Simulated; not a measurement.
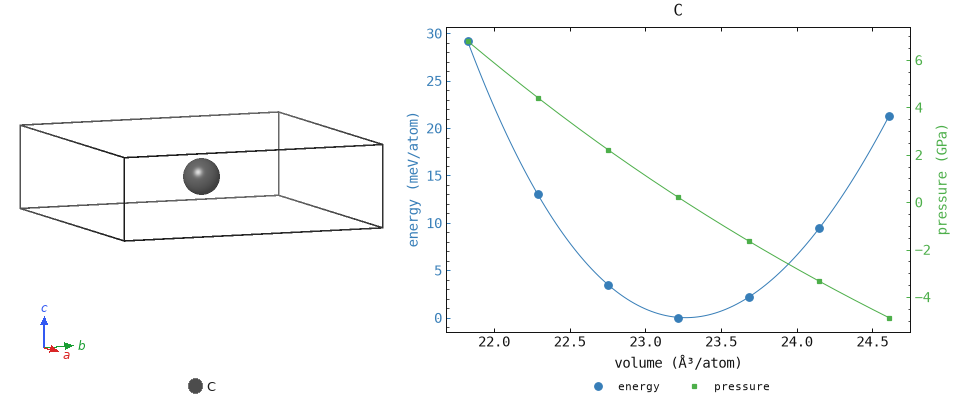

The picture above shows the energy and pressure against volume for C, space group P4/mmm (No. 123). The conventional cell is drawn beside the plot.

Structure:
```
CELL_PARAMETERS angstrom
4.25517 0.00000 0.00000
0.00000 4.25517 0.00000
0.00000 0.00000 1.28229
ATOMIC_POSITIONS crystal
C 0.50000 0.50000 0.50000
```

Calculation: plane-wave DFT, no spin polarisation; energies at scaled volumes of the given cell, shape and fractions fixed, counted from the fit's minimum, third-order Birch-Murnaghan fit. Level: PBE.

k mesh 6×6×20; occupations Fermi–Dirac; smearing width 0.05 eV; potentials built-in PAW; wave cutoff 420 eV; density cutoff 1680 eV.

How stiff is the solid, and where is its volume at rest?

Answer. A third-order Birch–Murnaghan fit gives V0 = 23.27 Å³/atom, B0 = 95.4 GPa and B′ = 3.4.

What does the pressure do across the range?

Answer. It falls from 6.80 GPa at volume 21.82 Å³/atom to −4.88 GPa at 24.61 Å³/atom, and changes sign near 23.27 Å³/atom.

Keep in mind: the atomic fractions, and in a volume scan the shape, are frozen while scaling, which makes layered, chain and framework solids too stiff.

Timing: a run of the PBE equation of state behind this needed 6.5 s of wall time on one thread of Intel Xeon at 2.3 GHz. The host was shared with other jobs. The program was a development build.
